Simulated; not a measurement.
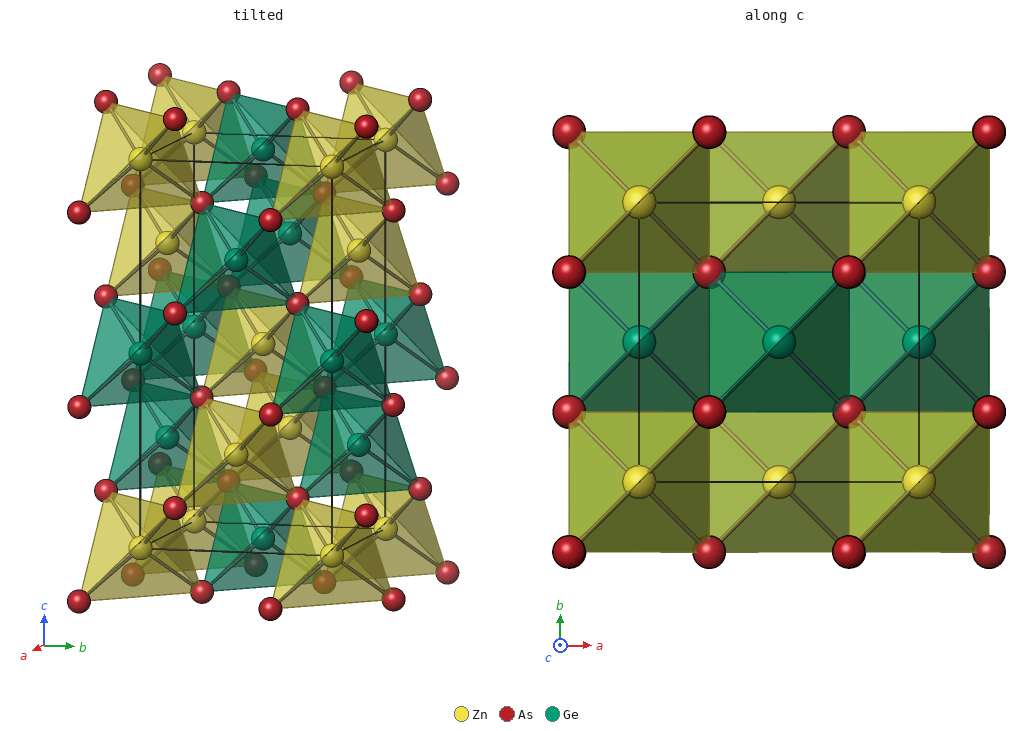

Crystal structure, polyhedral style, seen slightly off an axis and along the c axis. The frame is the conventional unit cell; atoms at its boundary are shown with their periodic copies. Some atoms of the next cells are drawn as well.

ZnGeAs₂, chalcopyrite, space group I-42d (No. 122), a = 5.673 Å, b = 5.673 Å, c = 11.201 Å, α = 90.00°, β = 90.00°, γ = 90.00°. Its origin is a structure type filled with these elements by a generator (whether the compound takes this form wasn't checked). Earlier steps of the study may have refined or changed the cell and positions. It was run through an electronic-structure code as a DFT input.

This one geometry was computed with an electronic-structure code (DFT, plane waves, PAW) at five levels of theory: HSE06, PBE, PBE with spin-orbit coupling, r2SCAN and PBE0. It was relaxed beforehand with r2SCAN.

**Which level gives the highest pressure at this volume, and what does that say about its equilibrium volume?**

Highest: PBE (2.7 GPa) and PBE with spin-orbit coupling (2.7 GPa), which points to the largest equilibrium volume. Lowest, with the smallest volume: r2SCAN (0.0 GPa) and PBE0 (0.5 GPa). Levels within 0.5 GPa of each other can't be told apart.

**How does the band gap change with the level of theory?**

PBE with spin-orbit coupling: a gap of 0.11 eV, direct; PBE: a gap of 0.19 eV, direct; r2SCAN: a gap of 0.60 eV, direct; HSE06: a gap of 1.04 eV, direct; PBE0: a gap of 1.60 eV, direct.

**Collect the results in a table.**

| level | cutoff (eV) | k-mesh of the run's cell | gap (eV) | pressure (GPa) |
| --- | --- | --- | --- | --- |
| HSE06 | 420 | 4×4×4 | 1.04 | 0.7 |
| PBE | 420 | 6×6×6 | 0.19 | 2.7 |
| PBE with spin-orbit coupling | 420 | 6×6×6 | 0.11 | 2.7 |
| r2SCAN | 500 | 6×6×6 | 0.60 | 0.0 |
| PBE0 | 420 | 4×4×4 | 1.60 | 0.5 |

Gaps are taken on the k-mesh or band path of each run.
